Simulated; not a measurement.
# Calculations on Ge₆₄Fe

Part 1: Relaxation

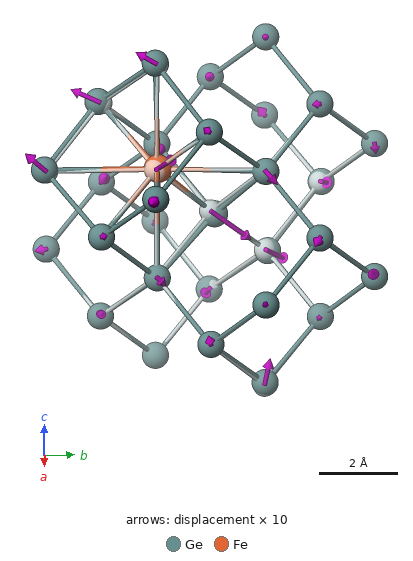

This is a relaxation of a defect cell of composition Ge64Fe (cell charge +1). The starting structure is drawn faded, the final one solid; purple arrows show the displacements, magnified 10 times.

Style: ball-and-stick. Shown: the atoms within 5.0 Å of the atom that moves most (axes of the cell of the calculation), from a free direction.

These are results of DFT, PBEsol, PAW, plane waves, not measurements. Settings: plane-wave cutoff 420 eV; k-point mesh 1 × 1 × 1; mesh shifted by (0.25, 0.25, 0.25); collinear spin; atoms relaxed in a fixed cell; force threshold 0.03 eV/Å; at most 80 steps.

What did the optimiser do to the structure, and how much energy did it gain?

Answer. After 6 geometry steps the energy has fallen by 0.470 eV per cell of the calculation. The largest force component goes from 0.84 to 0.027 eV/Å. The largest move is that of a Ge atom, 0.15 Å along [−1 2 −2]. By element the largest moves are Ge 0.15 Å, Fe 0.12 Å. The lattice vectors keep their values. Near-neighbour distances that change, for instance: Fe–Ge 2.841 → 2.637 Å, Fe–Ge 2.859 → 3.023 Å, Fe–Ge 2.835 → 2.945 Å, Fe–Ge 2.479 → 2.563 Å. Among the angles between lasting bonds that change: Ge–Ge–Ge 108.0° → 115.7°, Ge–Ge–Fe 70.4° → 63.4°, Ge–Ge–Ge 108.8° → 104.2°.

Limits of the set-up: the cell is charged, on a uniform background, and energies carry no finite-size correction.

Part 2: Relaxation

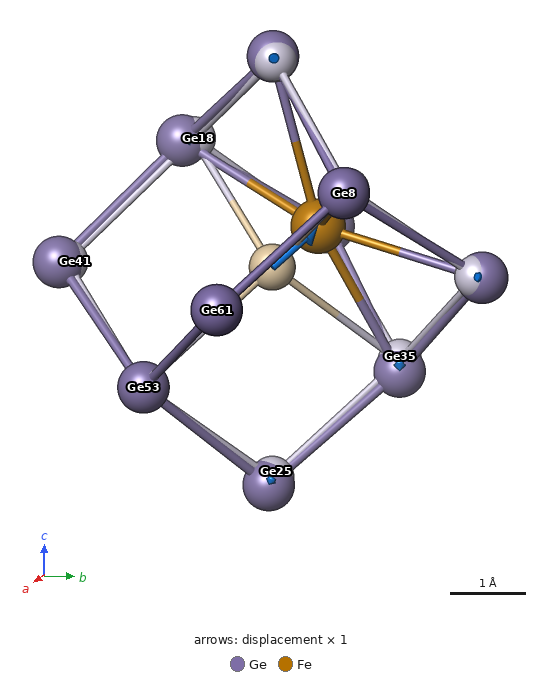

A relaxation of a defect cell of composition Ge₆₄Fe. The starting structure is drawn faded, the final one solid; blue arrows show the displacements, at their true length.

A ball-and-stick model of the atoms within 4.2 Å of the atom that moves most (axes of the cell of the calculation (origin shifted)), seen slightly off an axis.

These are results of an electronic-structure code, DFT, PBEsol, PAW, plane waves, not measurements. Settings: plane-wave cutoff 420 eV; k-point mesh 1 × 1 × 1; mesh shifted by (0.25, 0.25, 0.25); no spin polarisation; atoms relaxed in a fixed cell; force threshold 0.03 eV/Å; at most 80 steps.

Q: Atoms of which element are displaced furthest, and by how much?

A: Iron: up to 0.85 Å, against 0.16 Å for germanium.

Q: What did the optimiser do to the structure, and how much energy did it gain?

A: After 11 geometry steps the energy has fallen by 0.783 eV per cell of the calculation. The largest force component goes from 0.86 to 0.022 eV/Å. The atom that moves furthest is the Fe atom (0.85 Å along [−1 1 1]). Largest moves by element: Fe 0.85 Å, Ge 0.16 Å. The lattice vectors keep their values. Among the contacts that change: Fe–Ge 2.479 → 3.325 Å, Fe–Ge 2.841 → 2.349 Å, Fe–Ge 2.827 → 2.444 Å, Fe–Ge 2.431 → 2.296 Å. New near contacts form, among them: Fe–Ge (2.84 → 2.35 Å). Near contacts open, among them: Fe–Ge (2.48 → 3.32 Å). Among the angles between lasting bonds that change: Ge–Fe–Ge 111.9° → 122.0°, Ge–Fe–Ge 109.6° → 118.2°. The run took 22 s on 1 × NVIDIA GB300 Max-Q with 8 threads of Arm Neoverse-V2, peak memory 2.2 GiB.

Limits of the set-up: an element that often carries a moment was run without spin polarisation.

Part 3: Defect

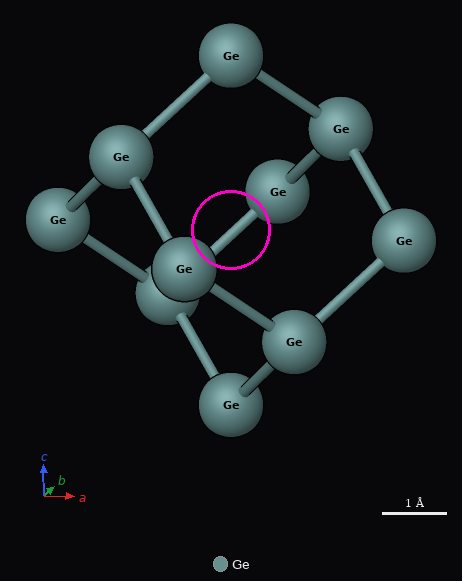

Perfect Ge. The picture is a ball-and-stick view of the atoms within 3.3 Å of one point, seen slightly off an axis.

All numbers below come from DFT, PBEsol, PAW, plane waves. (plane-wave cutoff 420 eV; k-point mesh 1 × 1 × 1; mesh shifted by (0.25, 0.25, 0.25); collinear spin) Fermi-Dirac smearing of 0.01 eV. A uniform background neutralises the charged cell. The axes drawn are those of the host's conventional cell.

An extra iron atom is put between the host's atoms (an interstitial) at the ringed place, in charge state +1. The supercell has 64 sites, and the atoms are relaxed at the host's cell.

**How do the neighbours respond?**

The Fe atom starts at a place that has, in the undisturbed host, about 10 Ge at 2.45 to 2.84 Å around it and ends with 9 Ge at 2.47 to 2.94 Å. Of the host's atoms, a germanium atom moves furthest from its site, by 0.15 Å. The Fe atom itself moves about 0.12 Å from where it was put, the exact value depending on how a shift of the host is counted. The cell's net moment is 3.00 μB.

The relaxed defect, seen from the same direction:

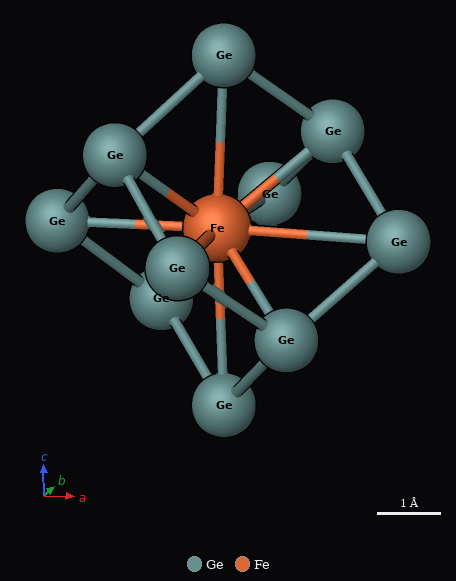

Limits of the set-up: the cell is charged, on a uniform background, and energies carry no finite-size correction.

Part 4: Defect

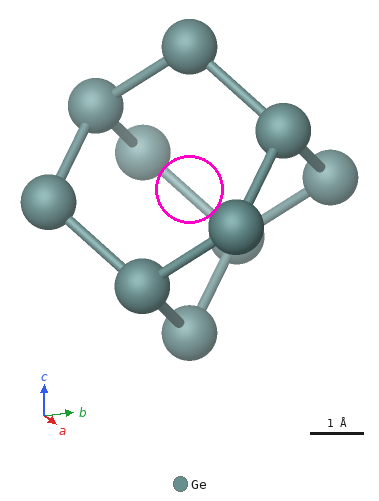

Perfect Ge. A ball-and-stick model of the atoms within 3.3 Å of one point, seen slightly off an axis.

Method: DFT, PBEsol, PAW, plane waves. Set-up: plane-wave cutoff 420 eV; k-point mesh 1 × 1 × 1; mesh shifted by (0.25, 0.25, 0.25); no spin polarisation. Fermi-Dirac smearing of 0.01 eV. The axes drawn are those of the host's conventional cell.

An extra iron atom is put between the host's atoms (an interstitial) at the ringed place, in charge state 0. The supercell has 64 sites, and the atoms are relaxed at the host's cell.

Q: How do the neighbours respond?

A: The Fe atom starts at a place that has, in the undisturbed host, about 10 Ge at 2.45 to 2.84 Å around it and ends with 6 Ge at 2.30 to 2.44 Å. Of the host's atoms, a germanium atom moves furthest from its site, by 0.17 Å. The Fe atom itself moves about 0.86 Å from where it was put, the exact value depending on how a shift of the host is counted.

The relaxed defect, seen from the same direction:

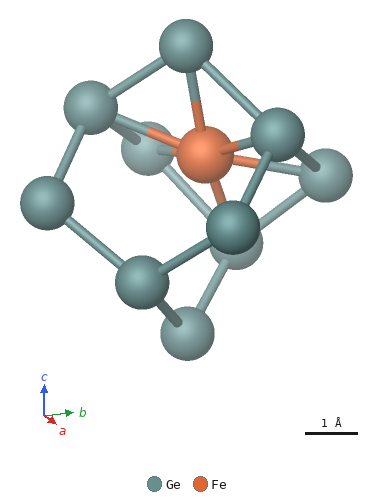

Limits of the set-up: an element that often carries a moment was run without spin polarisation.
